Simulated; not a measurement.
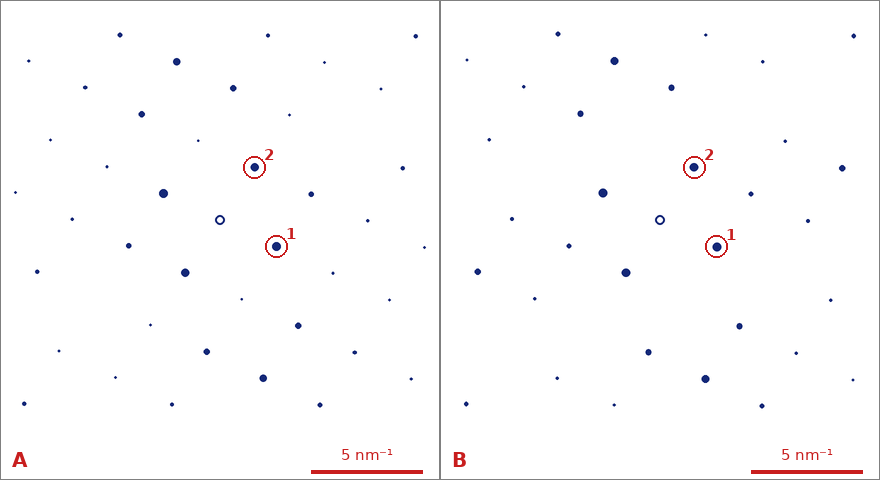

Kinematic electron diffraction patterns (120 kV, B = 0.5 Å², same scale) along [001] of the run's own cell, for the start and the end of one relaxation of TiO2 with the program, DFT, PAW plane waves, r2scan. k mesh 5×5×7. The start is a generated model structure, and the relaxation ends in the nearest stationary point of its symmetry, not necessarily the ground state. Spot 1 is -1 0 0 and spot 2 is 0 -1 0 in both.

Start structure:

```yaml
crystal:
  lattice:
    - [-1.93238, 1.85308, 4.89207]
    - [1.84746, -1.97778, 4.90788]
    - [1.93191, 1.97731, -4.94164]
  atoms:
    - { symbol: Ti, position: [0.01418, 0.98381, 0.98902] }
    - { symbol: Ti, position: [0.77774, 0.25015, 0.51774] }
    - { symbol: O, position: [0.17488, 0.15799, 0.98400] }
    - { symbol: O, position: [0.93718, 0.43657, 0.52759] }
    - { symbol: O, position: [0.57905, 0.07611, 0.51540] }
    - { symbol: O, position: [0.84886, 0.83178, 0.02561] }
```

**Which pattern belongs to the start structure, and which to the relaxed one?**

A is the start: its cell gives d(1) = 3.536 Å, d(2) = 3.505 Å and an angle of 81.7°. B is the relaxed structure, with d(1) = 3.515 Å (-0.6 %), d(2) = 3.515 Å (+0.3 %) and 82.3°.

**Name reflections whose intensity changes strongly on relaxation.**

1 1 0 goes from 15 to 5.8 % of the strongest spot.

**What did the relaxation do to the structure and the energy?**

The volume changed by -3.5 % to 11.40 Å³ an atom; with the mean shift removed, the atoms moved by up to 0.34 Å relative to the cell; the space group went from P1 (No. 1) to I4_1/amd (No. 141); the free energy fell by 760 meV an atom. Relaxed cell: a = 5.487 Å, b = 5.487 Å, c = 5.487 Å, α = 139.73°, β = 139.72°, γ = 58.27°.

Cost: the run behind this (6 atoms in its input) needed 8 min (wall time) on 2 threads (processor not recorded). The command was `dft run input.yaml --threads 2 --pin off --max-ram 4096MiB --backend cpu --events-out ev --progress --plain --runs-dir out`. The program was a development build.
